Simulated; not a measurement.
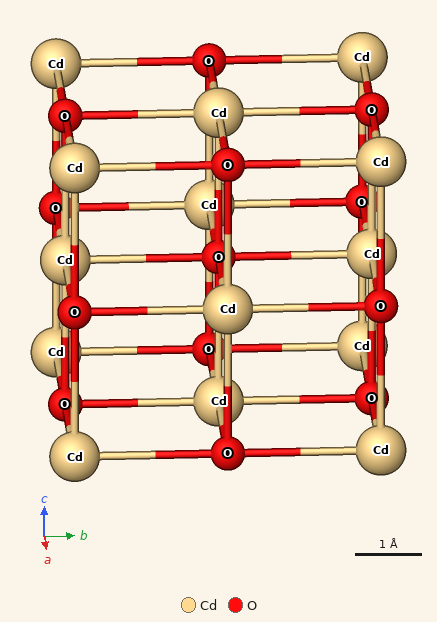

Fig. 1: The structure (ball-and-stick view of the cell 4 times as large as that of the calculation, set on its symmetry axes, seen at an oblique angle). An atom can appear more than once, as a periodic image. Near neighbours in the periodic cell (some may lie outside the picture): Cd has 6 O at 2.35 Å; O has 6 Cd at 2.35 Å.

**Single-point calculation of CdO**

The run: single-point calculation of CdO (Fm-3m, 2 atoms in the cell). Method and program: independent-particle optics of r2SCAN bands, plane waves, PAW, no spin polarisation.

The structure was built on a prototype by a generator. The geometry comes from this level: r2SCAN.

**Log**
```
Engine: dft, aarch64-unknown-linux-gnu
Pseudopotentials: kind: paw
Pseudopotential: Cd, paw, valence charge 20, recommended cutoff 500 eV (meta_gga), Cd.paw
Pseudopotential: O, paw, valence charge 6, recommended cutoff 500 eV (meta_gga), O.paw
Functional definition: r2SCAN
  parameter k0 = 0.174
  parameter k1 = 0.065
  parameter a1 = 4.9479
  exchange = r2scan_x(k0 = k0, k1 = k1, a1 = a1)
  correlation = r2scan_c
Crystal: 2 atoms, lattice volume = 26.055 Å³
Basis set: ecut = 500 eV, 645 PW (Γ), exchange–correlation on 100×100×100 points (64 copies of the dense FFT grid, shifted against one another)
Bands: 17, of which v1, the nominal top of the filled ones, is band 13 counted from 1 (12 counted from 0)
Symmetry: 48 space group operations
Space group: Fm-3m (ITA 225), of the structure as read, at distance tolerance 3.0e-5 Å
k-points: 29 of 512
Non-local potential: Cd, projectors of the file, l = 0: 3, l = 1: 2, l = 2: 2, l = 3: 1
Non-local potential: O, projectors of the file, l = 0: 2, l = 1: 2, l = 2: 1
PAW form: soft (Blöchl's): semilocal exchange-correlation on the pseudo side does not see the compensation charge
PAW frozen core: Cd, regenerated for the run's functional (the file was generated under x = pbe(κ = 0.804, μ = 0.2195149727645171), c = pbe(β = 0.06672455060314922))
PAW frozen core: O, regenerated for the run's functional (the file was generated under x = pbe(κ = 0.804, μ = 0.2195149727645171), c = pbe(β = 0.06672455060314922))
PAW one-centre angular grid: Cd, 590 points (default); XC on 160 Gauss nodes
PAW one-centre angular grid: O, 302 points (default); XC on 160 Gauss nodes
Initial density: superposition of atomic densities (neutral atoms: chi_scale 0, normalization atom), corrected by the library's trained network
Initial wavefunctions: pseudopotential atomic-orbital guess
Functional: x = r2scan, c = r2scan; τ floored in thin density (d = 2e-4 eV/Å³)
SCF iter   1: F=—  HF=-8836.658813 eV  |F-HF|=—  |Δ(HF+E_count)|=         —  Δρ=1.20e-2  dr2=3.38e-2  dr2_τ=5.56e-2  ethr=1.77e-3  ⟨swp⟩=5.0  Hψ=2252  notcnv=0
preconditioner: auto → none  [insulator: Δε(μ)=0.179 eV  Ē_g=16.464 eV  σ=0.020 eV  W_gap=0.96  n_scr=14 (ndim 8)  ℏωp=30.9 eV  f_vac=0.001  D(μ)=0.01/eV (n_scr^D=0)  ε∞_Penn≈4.5]
SCF iter   2: F=—  HF=-8836.677415 eV  |F-HF|=—  |Δ(HF+E_count)|=   1.86e-2  Δρ=7.83e-3  dr2=6.74e-3  dr2_τ=2.39e-3  ethr=1.30e-4  ⟨swp⟩=2.2  Hψ=1110  notcnv=0
SCF iter   3: F=—  HF=-8836.676731 eV  |F-HF|=—  |Δ(HF+E_count)|=   6.84e-4  Δρ=3.23e-3  dr2=1.75e-3  dr2_τ=2.62e-4  ethr=2.59e-5  ⟨swp⟩=2.1  Hψ=868  notcnv=0
SCF iter   4: F=—  HF=-8836.676645 eV  |F-HF|=—  |Δ(HF+E_count)|=   8.56e-5  Δρ=1.44e-3  dr2=3.10e-4  dr2_τ=3.11e-5  ethr=6.74e-6  ⟨swp⟩=2.4  Hψ=693  notcnv=0
SCF iter   5: F=—  HF=-8836.676629 eV  |F-HF|=—  |Δ(HF+E_count)|=   1.67e-5  Δρ=3.43e-4  dr2=1.54e-5  dr2_τ=3.46e-6  ethr=1.19e-6  ⟨swp⟩=2.2  Hψ=880  notcnv=0
SCF iter   6: F=—  HF=-8836.676626 eV  |F-HF|=—  |Δ(HF+E_count)|=   2.95e-6  Δρ=7.70e-5  dr2=1.12e-6  dr2_τ=1.04e-7  ethr=5.93e-8  ⟨swp⟩=2.8  Hψ=817  notcnv=0
SCF iter   7: F=—  HF=-8836.676638 eV  |F-HF|=—  |Δ(HF+E_count)|=   1.19e-5  Δρ=2.13e-5  dr2=1.18e-7  dr2_τ=4.90e-9  ethr=4.29e-9  ⟨swp⟩=2.0  Hψ=871  notcnv=0
SCF iter   8: F=—  HF=-8836.676638 eV  |F-HF|=—  |Δ(HF+E_count)|=   1.93e-8  Δρ=2.50e-6  dr2=1.63e-9  dr2_τ=4.72e-11  ethr=4.53e-10  ⟨swp⟩=2.0  Hψ=557  notcnv=0
SCF iter   9: F=-8836.676638 eV  HF=-8836.676638 eV  |F-HF|=3.64e-12  |Δ(HF+E_count)|=  2.73e-10  Δρ=9.44e-8  dr2=2.61e-12  dr2_τ=2.79e-13  ethr=1.00e-12  ⟨swp⟩=2.0  Hψ=1589  notcnv=0
SCF 1 converged in 9 iterations: F = -8836.676638 eV  dr2 = 2.61e-12
  greatest PAW one-centre occupation: 1.002 electrons in one spin orbital (limit 2), on the Cd atom at site 0 (counted from 0), in its partial waves of l = 1
NSCF: frozen V_eff on 29 k-points
Optics k sum: 0 of 29 k-points
Optics k sum: 2 of 29 k-points
Optics k sum: 3 of 29 k-points
Optics k sum: 5 of 29 k-points
Optics k sum: 6 of 29 k-points
Optics k sum: 8 of 29 k-points
Optics k sum: 9 of 29 k-points
Optics k sum: 11 of 29 k-points
Optics k sum: 12 of 29 k-points
Optics k sum: 14 of 29 k-points
Optics k sum: 15 of 29 k-points
Optics k sum: 16 of 29 k-points
Optics k sum: 18 of 29 k-points
Optics k sum: 19 of 29 k-points
Optics k sum: 21 of 29 k-points
Optics k sum: 22 of 29 k-points
Optics k sum: 24 of 29 k-points
Optics k sum: 25 of 29 k-points
Optics k sum: 27 of 29 k-points
Optics k sum: 28 of 29 k-points
Optics k sum: 29 of 29 k-points
Optics k sum: 0 of 29 k-points
Optics k sum: 2 of 29 k-points
Optics k sum: 3 of 29 k-points
Optics k sum: 5 of 29 k-points
Optics k sum: 6 of 29 k-points
Optics k sum: 8 of 29 k-points
Optics k sum: 9 of 29 k-points
Optics k sum: 11 of 29 k-points
Optics k sum: 12 of 29 k-points
Optics k sum: 14 of 29 k-points
Optics k sum: 15 of 29 k-points
Optics k sum: 16 of 29 k-points
Optics k sum: 18 of 29 k-points
Optics k sum: 19 of 29 k-points
Optics k sum: 21 of 29 k-points
Optics k sum: 22 of 29 k-points
Optics k sum: 24 of 29 k-points
Optics k sum: 25 of 29 k-points
Optics k sum: 27 of 29 k-points
Optics k sum: 28 of 29 k-points
Optics k sum: 29 of 29 k-points
Optics k sum: 0 of 29 k-points
Optics k sum: 2 of 29 k-points
Optics k sum: 3 of 29 k-points
Optics k sum: 5 of 29 k-points
Optics k sum: 6 of 29 k-points
Optics k sum: 8 of 29 k-points
Optics k sum: 9 of 29 k-points
Optics k sum: 11 of 29 k-points
Optics k sum: 12 of 29 k-points
Optics k sum: 14 of 29 k-points
Optics k sum: 15 of 29 k-points
Optics k sum: 16 of 29 k-points
Optics k sum: 18 of 29 k-points
Optics k sum: 19 of 29 k-points
Optics k sum: 21 of 29 k-points
Optics k sum: 22 of 29 k-points
Optics k sum: 24 of 29 k-points
Optics k sum: 25 of 29 k-points
Optics k sum: 27 of 29 k-points
Optics k sum: 28 of 29 k-points
Optics k sum: 29 of 29 k-points
Optics k sum: 0 of 29 k-points
Optics k sum: 2 of 29 k-points
Optics k sum: 3 of 29 k-points
Optics k sum: 5 of 29 k-points
Optics k sum: 6 of 29 k-points
Optics k sum: 8 of 29 k-points
Optics k sum: 9 of 29 k-points
Optics k sum: 11 of 29 k-points
Optics k sum: 12 of 29 k-points
Optics k sum: 14 of 29 k-points
Optics k sum: 15 of 29 k-points
Optics k sum: 16 of 29 k-points
Optics k sum: 18 of 29 k-points
Optics k sum: 19 of 29 k-points
Optics k sum: 21 of 29 k-points
Optics k sum: 22 of 29 k-points
Optics k sum: 24 of 29 k-points
Optics k sum: 25 of 29 k-points
Optics k sum: 27 of 29 k-points
Optics k sum: 28 of 29 k-points
Optics k sum: 29 of 29 k-points
Optics k sum: 0 of 29 k-points
Optics k sum: 2 of 29 k-points
Optics k sum: 3 of 29 k-points
Optics k sum: 5 of 29 k-points
Optics k sum: 6 of 29 k-points
Optics k sum: 8 of 29 k-points
Optics k sum: 9 of 29 k-points
Optics k sum: 11 of 29 k-points
Optics k sum: 12 of 29 k-points
Optics k sum: 14 of 29 k-points
Optics k sum: 15 of 29 k-points
Optics k sum: 16 of 29 k-points
Optics k sum: 18 of 29 k-points
Optics k sum: 19 of 29 k-points
Optics k sum: 21 of 29 k-points
Optics k sum: 22 of 29 k-points
Optics k sum: 24 of 29 k-points
Optics k sum: 25 of 29 k-points
Optics k sum: 27 of 29 k-points
Optics k sum: 28 of 29 k-points
Optics k sum: 29 of 29 k-points
WARN: output.optics: on 4 of the rows wanted, those up to 12.000 eV, the energy-loss function is not bounded in the bands left out, and is left empty along some axis. In full: what the bands over the 23 summed would add to eps1, eps2 and the energy-loss function is held between a lower and an upper bound (7 Lanczos steps). eps1, eps2 and their loss function (loss_summed_bands) are given on every row as the summed bands alone make them. Along an axis, on a row where the two bounds hold the loss function to about 1 % of the greater of itself and 0.5 % of |1/eps|, its cell (loss_completed) is given, with the completed eps1 and eps2 that it is formed of (a cell that is left empty reads nan in the table and null in the record). The two bounds hold it so along every axis on 236 of the 240 rows up to 12.000 eV; on the other 4, the lowest at 0.050 eV, those cells are left empty along some axis; the steps ended with no row wanted left that a further step could bound, as where the summed bands' own error is too great, or, of a sum inside the cells of its k-points, where these part, or are assumed to part, too far in what the bands left out add (a denser output.optics.nscf_kmesh narrows that). The run works to bound the rows up to 12.000 eV and no higher ones: a peak of the loss function over that energy may be left empty with no warning. To have the run work for it, set output.optics.bands.spectra_wanted_up_to to a higher energy. perfect_screening_sum, loss_f_sum_n_eff and, beside carriers, perfect_screening_limit are those of loss_summed_bands: over the bounded function the two sums would run over rows that are not all bounded, and lack what the bands left out lay past the top of the energy grid. Bounded is said of the bands left out alone, which are those that the basis at basis.ecutwfc holds: it says nothing of that cutoff, of the k-point mesh, of what the sum inside its cells errs by (eps2_relative_error), of the factors of all_electron_strengths, nor of how far the SCF is converged. The bands left out are taken at the k-points, and what their mean over the points' cells stands off that by is in neither bound: the run's estimate of it, which the test of a row counts in, is 0.03 % of |eps| at the most among the values given; where the mean stood off by over 0.5 % the points' spread read 0.1 to 3 times that
SCF converged after 9 iterations
Free energy (F): -8836.676638 eV
Harris-Foulkes:  -8836.676638 eV  (|F-HF|=3.64e-12)
Internal energy: -8836.676496 eV  (E = F + TS)
E sigma→0 (E₀):  -8836.676567 eV
Entropy (-TS):   -0.000141 eV (-0.071 meV/atom)
Fermi energy:    12.347567 eV
--- Per-component energies (eV) ---
  E_band       = -382.903664
  E_kinetic    = 681.685646
  E_local      = -3047.738205  (includes V_loc(G=0)·N_el)
  E_nonlocal   = 84.480171
  E_hartree    = 1413.629575
  E_xc         = -241.662081
  E_vxc        = -350.919900  (∫ρ·V_xc dr)
  E_paw        = -4268.029920  (= ΣΔE_a)
  E_vpaw       = -601.384506  (= ΣTr[D̂ρ^β])
  E_aug_tail   = 0.001095  (compensation charges beyond the density's cutoff)
  E_vtau       = 23.712861  (kinetic-family band-sum trace: ∫τ·v_τ [+ j·A + Jᵃ·Aᵃ] dr)
  E_ewald      = -3458.446065
  E_core_change = -0.596712  (= ΣΔE_core)
  E_smearing   = -0.000141  (= −TS)
  E_closure    = 0.000000  (closes the sum)
  Σ components = -8836.676638   (vs F -8836.676638, Δ=0.00e0)
--- Band table (eV; the first three rows and the last of 29) ---
  k-point 0: bands = ["-90.8569", "-51.0422", "-51.0422", "-51.0422", "-5.9787", "5.3758", "5.3758", "5.3758", "5.6940", "5.6940", "10.9160", "10.9160", "10.9160", "12.3701", "27.4726", "30.0649", "30.0649"]
  k-point 1: bands = ["-90.8567", "-51.0446", "-51.0426", "-51.0426", "-5.8794", "5.3136", "5.3888", "5.3888", "5.6015", "5.6015", "9.8889", "11.1300", "11.1300", "13.6475", "25.9353", "28.9523", "28.9523"]
  k-point 2: bands = ["-90.8564", "-51.0503", "-51.0434", "-51.0434", "-5.6289", "5.0733", "5.1646", "5.1646", "5.6743", "5.6743", "8.8977", "11.6189", "11.6189", "15.3948", "23.1844", "27.0252", "27.0252"]
  k-point 28: bands = ["-90.8556", "-51.0529", "-51.0529", "-51.0487", "-5.2894", "5.1967", "5.2682", "5.2682", "6.0381", "6.2609", "9.2887", "9.2887", "10.4584", "18.9755", "21.9071", "21.9071", "23.8710"]
```

**File rho_z.tsv**
```
# z_ang	rho[e/angstrom^3]
# format = dft-planar-average/11
# lattice	0.000000000	2.353001382	2.353001382
# lattice	2.353001382	0.000000000	2.353001382
# lattice	2.353001382	2.353001382	0.000000000
# sites	2
# site	48	0.000000000	0.000000000	0.000000000
# site	8	2.353001382	2.353001382	2.353001382
0.000000	2.171617e0
0.133106	2.074378e0
0.266212	1.810624e0
0.399318	1.451495e0
0.532423	1.082806e0
0.665529	7.761342e-1
0.798635	5.710229e-1
0.931741	4.753644e-1
1.064847	4.752869e-1
1.197953	5.417470e-1
1.331059	6.363687e-1
1.464164	7.216660e-1
1.597270	7.707544e-1
1.730376	7.707544e-1
1.863482	7.216660e-1
1.996588	6.363687e-1
2.129694	5.417470e-1
2.262800	4.752869e-1
2.395905	4.753644e-1
2.529011	5.710229e-1
2.662117	7.761342e-1
2.795223	1.082806e0
2.928329	1.451495e0
3.061435	1.810624e0
3.194541	2.074378e0
```

**File v_z.tsv**
```
# z_ang	v_es[eV]	v_tot[eV]
# format = dft-planar-average/11
# xc	r2scan
# density_cutoff_ev	2000
# datasets	Cd=:simpson_from_first_knot:soft:shift=0	O=:simpson_from_first_knot:soft:shift=0
# lattice	0.000000000	2.353001382	2.353001382
# lattice	2.353001382	0.000000000	2.353001382
# lattice	2.353001382	2.353001382	0.000000000
# sites	2
# site	48	0.000000000	0.000000000	0.000000000
# site	8	2.353001382	2.353001382	2.353001382
0.000000	6.089123e0	-7.048084e0
0.133106	6.256675e0	-6.792946e0
0.266212	6.723914e0	-6.099015e0
0.399318	7.430908e0	-5.080361e0
0.532423	8.286405e0	-3.859664e0
0.665529	9.266068e0	-2.530586e0
0.798635	1.017440e1	-1.369804e0
0.931741	1.058905e1	-8.143391e-1
1.064847	1.062913e1	-7.696238e-1
1.197953	1.052069e1	-1.021683e0
1.331059	1.022910e1	-1.491339e0
1.464164	9.832189e0	-2.003864e0
1.597270	9.571399e0	-2.324720e0
1.730376	9.571399e0	-2.324720e0
1.863482	9.832189e0	-2.003864e0
1.996588	1.022910e1	-1.491339e0
2.129694	1.052069e1	-1.021683e0
2.262800	1.062913e1	-7.696238e-1
2.395905	1.058905e1	-8.143391e-1
2.529011	1.017440e1	-1.369804e0
2.662117	9.266068e0	-2.530586e0
2.795223	8.286405e0	-3.859664e0
2.928329	7.430908e0	-5.080361e0
3.061435	6.723914e0	-6.099015e0
3.194541	6.256675e0	-6.792946e0
```

**File optics_head.txt**
```
# E[eV]	eps2_interband_xx	eps2_interband_yy	eps2_interband_zz	eps2_interband_xy	eps2_interband_xz	eps2_interband_yz	eps1_interband_xx	eps1_interband_yy	eps1_interband_zz	eps1_interband_xy	eps1_interband_xz	eps1_interband_yz	eps2_xx	eps2_yy	eps2_zz	eps2_xy	eps2_xz	eps2_yz	eps1_xx	eps1_yy	eps1_zz	eps1
# format = dft-optics/6
# intraband_term = drude
# n_periodic_directions = 3
# eps1_interband_at_0(xx yy zz xy xz yz) = 5.563953 5.563953 5.563953 -0.000000 0.000000 -0.000000
# eps1_interband_at_0_completed(xx yy zz) = 5.849443 5.849443 5.849443
# k_sum = mesh_cells
# eps2_relative_error = 0.0005
# drude_weight_relative_error = 0.0109
# eps1_interband_at_0_relative_error = 0.0070
# f_sum_interband_n_eff(xx yy zz) = 9.525437 9.525437 9.525437
# f_sum_interband_n_eff_momentum_only(xx yy zz) = 6.293894 6.293894 6.293894
# fermi_ev = 12.386208
# fermi_mp_grid = 8 8 8
# fermi_mp_shift = 0 0 0
# occupation_method = fermi_dirac
# smearing_width_ev = 2e-2
# drude_damping_ev = 0e0
# drude_plasma_energy_squared_ev2(xx yy zz xy xz yz) = 0.013866 0.013866 0.013866 0.000000 0.000000 0.000000
# drude_plasma_energy_ev(xx yy zz) = 0.117754 0.117754 0.117754
# f_sum_intraband_n_eff(xx yy zz) = 0.000262 0.000262 0.000262
# unresolved_interband_energy_squared_ev2(xx yy zz xy xz yz) = 0.000000 0.000000 0.000000 0.000000 0.000000 0.000000
# f_sum_unresolved_interband_n_eff(xx yy zz) = 0.000000 0.000000 0.000000
# f_sum_n_eff(xx yy zz) = 9.525699 9.525699 9.525699 of n_electrons = 26.000000
# loss_f_sum_n_eff(xx yy zz) = 9.525693 9.525693 9.525693
# perfect_screening_sum(xx yy zz) = 1.000000 1.000000 1.000000
# perfect_screening_sum_on_rows(xx yy zz) = 36.512761 36.512761 36.512761
# perfect_screening_limit(xx yy zz) = 1.000000 1.000000 1.000000
# the maxima of the summed bands' own loss function (the loss_summed_bands columns) are measured between the rows too: peak_sampling_summed_bands says what part of their heights the rows count for, and missed_extrema_summed_bands lists those of which they count for under four fifths, the half width
# peak_sampling_summed_bands_xx(least_part_sampled least_sampled_at_ev n_extrema n_missed) = 9.938085e-1 0.04998947128968097 5 0
# peak_sampling_summed_bands_yy(least_part_sampled least_sampled_at_ev n_extrema n_missed) = 9.938085e-1 0.04998947128968096 5 0
# peak_sampling_summed_bands_zz(least_part_sampled least_sampled_at_ev n_extrema n_missed) = 9.938085e-1 0.049989471289680995 5 0
# peak_sampling_completed and missed_extrema_completed say the same of the loss function that is bounded in the bands left out (the loss_completed columns), of its maxima between two points that are bounded alone
# peak_sampling_completed_xx(least_part_sampled least_sampled_at_ev n_extrema n_missed) = 9.983799e-1 7.81515007453777 4 0
# peak_sampling_completed_yy(least_part_sampled least_sampled_at_ev n_extrema n_missed) = 9.983799e-1 7.815150074537773 4 0
# peak_sampling_completed_zz(least_part_sampled least_sampled_at_ev n_extrema n_missed) = 9.983799e-1 7.815150074537776 4 0
# n_bands = 23
# n_bands_set_by = photon_energy
# the loss_summed_bands columns' heights are not shown to be converged in n_bands (drawn for output.optics.bands)
# valid_up_to_ev = 23.860173
# evaluated_top_ev = 134.250000
# all_electron_strengths = true
# band_completion = completed
# the eps1, eps2 and loss_summed_bands columns, and eps_inf_summed_bands or eps1_interband_at_0, are the summed bands' own on every row. eps_inf is eps_inf_completed where that is given along all three axes. loss_summed_bands is the loss function of that eps1 and eps2 (beside carriers the total's).
# response = whole
# tolerance = 0.01
# method = lanczos_chains
# lanczos_steps = 7
# chains_run = together
# ended_by = wanted_rows_settled
# boundable_up_to_ev = 23.860173
# wanted_up_to_ev = 12.000000
# the run works to bound the rows up to wanted_up_to_ev and no higher ones, so that a peak of the completed columns over that energy may read nan with no warning: a higher spectra_wanted_up_to under output.optics.bands (a deck at auto types it in the place of auto) has the run work for it too
# change_inside_cells = 0.0003 (estimated)
# the bands left out are taken at the k-points, and what their mean over the points' cells stands off that by is in neither bound: this much, as a part of |eps| at the most among the values given, which the test of a row counts in (under method = linear_solves it holds an estimate of how far a sum a
# bound_at_0(xx yy zz) = bounded bounded bounded
# rows_by_bound_xx(bounded bounds_too_wide limited_by_band_error limited_by_mesh_spread above_boundable_range not_finite) = 236 0 4 0 0 0
# rows_by_bound_yy(bounded bounds_too_wide limited_by_band_error limited_by_mesh_spread above_boundable_range not_finite) = 236 0 4 0 0 0
# rows_by_bound_zz(bounded bounds_too_wide limited_by_band_error limited_by_mesh_spread above_boundable_range not_finite) = 236 0 4 0 0 0
# bounded_ranges_ev_xx = 0.250000-12.000000
# bounded_ranges_ev_yy = 0.250000-12.000000
# bounded_ranges_ev_zz = 0.250000-12.000000
```

The run was set up as follows.

**The input**
```yaml
crystal:
  lattice:
    - [0.0, 2.3530013823, 2.3530013823]
    - [2.3530013823, 0.0, 2.3530013823]
    - [2.3530013823, 2.3530013823, 0.0]
  atoms:
    - { symbol: Cd, position: [0.0, 0.0, 0.0] }
    - { symbol: O, position: [0.5, 0.5, 0.5] }
kpoints:
  mp_grid: { grid: [8, 8, 8] }
hamiltonian:
  xc: r2scan
scf:
  occupations: { method: fermi_dirac, width: 0.02 }
output:
  optics:
    e_range: [0, 12]
    de: 0.05
    sigma: 0.1
    bands: { spectra_wanted_up_to: 12 }
  write_density: true
  write_potential: true
  elf: true
  volumetric_format: npy
```

Launch command:
```bash
dft run input.yaml --threads 4 --pin off --max-ram 3686MiB --backend cpu --events-out ev --progress --plain --runs-dir out
```

**Summary**

- outcome: converged
- space group (tolerance 0.01 Å): Fm-3m (225)
- electrons treated: 26
- free energy: −8836.6766 eV
- Fermi energy: 12.348 eV
- band gap: 0.10 eV
- hardware: 4 threads of Arm Neoverse V1, 24 GiB of memory available, shared host
- wall time: 14 s (CPU time 50 s)
- peak memory: 0.85 GiB

**Notes**

Notes on the run: the optical spectrum is taken on partly filled bands.
